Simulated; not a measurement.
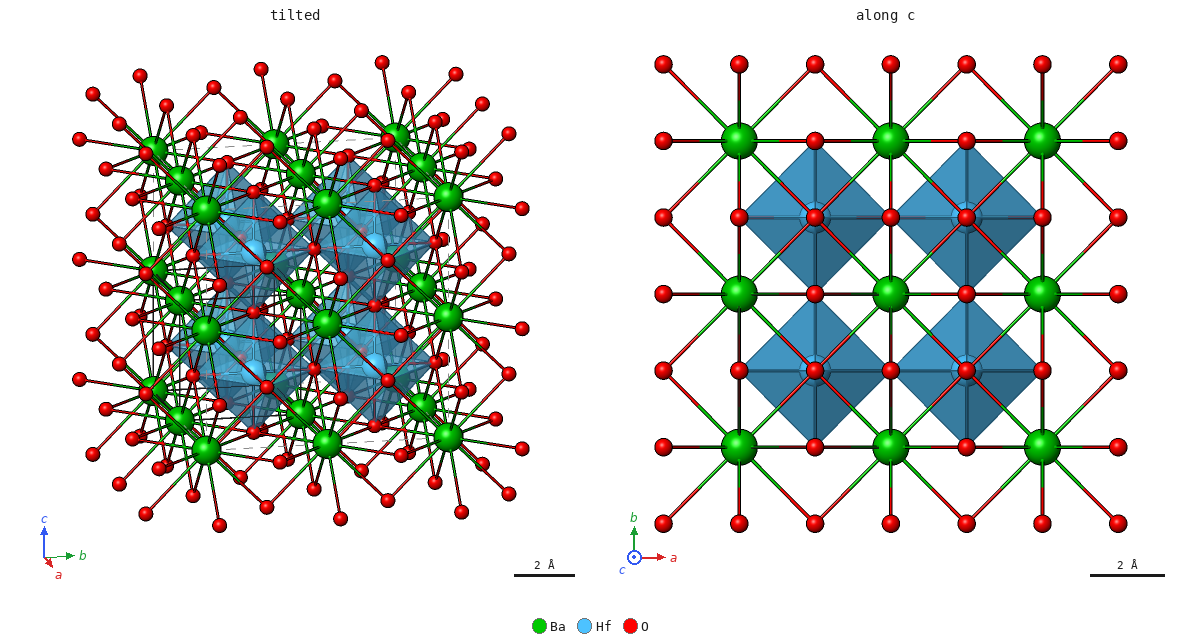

A polyhedral rendering, viewed slightly off an axis and along the c axis. The structure is repeated 2×2×2 times; solid lines mark one simulation cell. A few atoms beyond the faces are included.

Input deck:
```yaml
crystal:
  lattice:
    - [4.1352881831, 0.0, 0.0]
    - [0.0, 4.1770587708, 0.0]
    - [0.0, 0.0, 4.1770587708]
  atoms:
    - { symbol: Ba, position: [0.0, 0.0, 0.0] }
    - { symbol: Hf, position: [0.5, 0.5, 0.5] }
    - { symbol: O, position: [0.5, 0.5, 0.0] }
    - { symbol: O, position: [0.5, 0.0, 0.5] }
    - { symbol: O, position: [0.0, 0.5, 0.5] }
kpoints:
  mp_grid: { grid: [6, 6, 6] }
  band_path:
    path: [[0.0, 0.0, 0.0], [0.0, 0.5, 0.0], [0.5, 0.5, 0.0], [0.5, 0.5, 0.5]]
    npoints: 1
hamiltonian:
  xc: r2scan
scf:
  occupations: { method: fixed }
  n_extra_bands: 5
output:
  forces: true
  stress: true
  eigenvalues: true
```
Run as:
```sh
dft run input.yaml --threads 2 --pin off --max-ram 2211MiB --backend cpu --events-out ev --progress --plain --runs-dir out
```

Theory: DFT, r2SCAN, plane waves, PAW. Numerical settings: 500 eV cutoff, a 6×6×6 grid in reciprocal space, no spin polarisation.

Is the electronic structure metallic or gapped?

Answer. An insulator at this level, with a gap of 4.17 eV, indirect; the smallest direct gap is 4.27 eV.

What is the pressure at this volume?

Answer. The computed pressure is 1.8 GPa (compressed: it would expand). The stress isn't hydrostatic: its largest component is 3.6 GPa in size.

Its origin is a structure type filled with these elements by a generator (whether the compound takes this form wasn't checked). The cell was then strained or its atoms displaced on purpose. A calculation with the program used it as input.

Run time: the r2SCAN single point behind this (5 atoms in its input) needed 6.7 s (wall time) on 2 threads (processor not recorded). The program was a development build.
